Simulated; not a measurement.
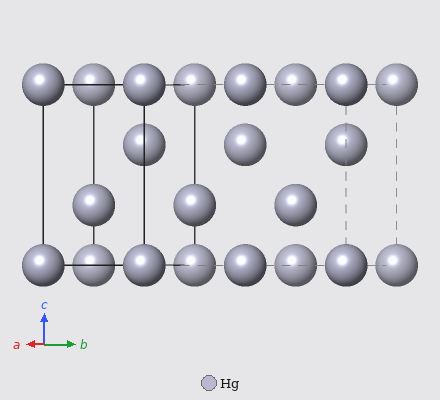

Hg (R-3m, No. 166): the input geometry of an electronic-structure calculation (not necessarily at equilibrium).

```xyz
3
Lattice="3.5335 0.0000 0.0000 -1.7667 3.0601 0.0000 0.0000 0.0000 6.3263" Properties=species:S:1:pos:R:3 pbc="T T T"
Hg    0.0000    0.0000    0.0000
Hg    1.7667    1.0200    2.1088
Hg    0.0000    2.0400    4.2176
```

Q: What will an iDPC-like image along [210] show? Simulated as the projected potential of neutral atoms (B = 0.8 Å²) blurred by a 0.74 Å probe, the thin-sample limit of integrated differential phase contrast. Shot noise and the speckle of an amorphous layer were added.

A: The columns repeat on a rectangular net of 1.77 × 2.11 Å (plane group p2mm). All columns are alike (Hg). The shortest distance between visible columns is 1.77 Å in projection. Along the beam the structure repeats every 6.12 Å (by the cell; the image doesn't show it).

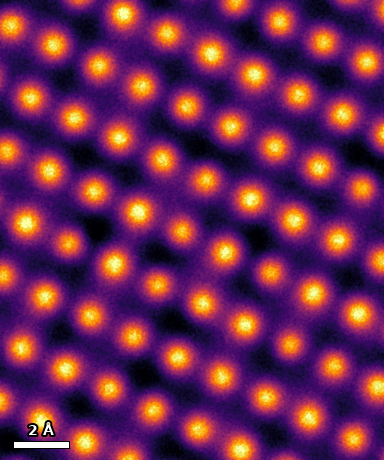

The simulated image.

Timing: the LDA single point behind this took 5.9 s of wall time on 4 threads (processor not recorded). The program was a development build.
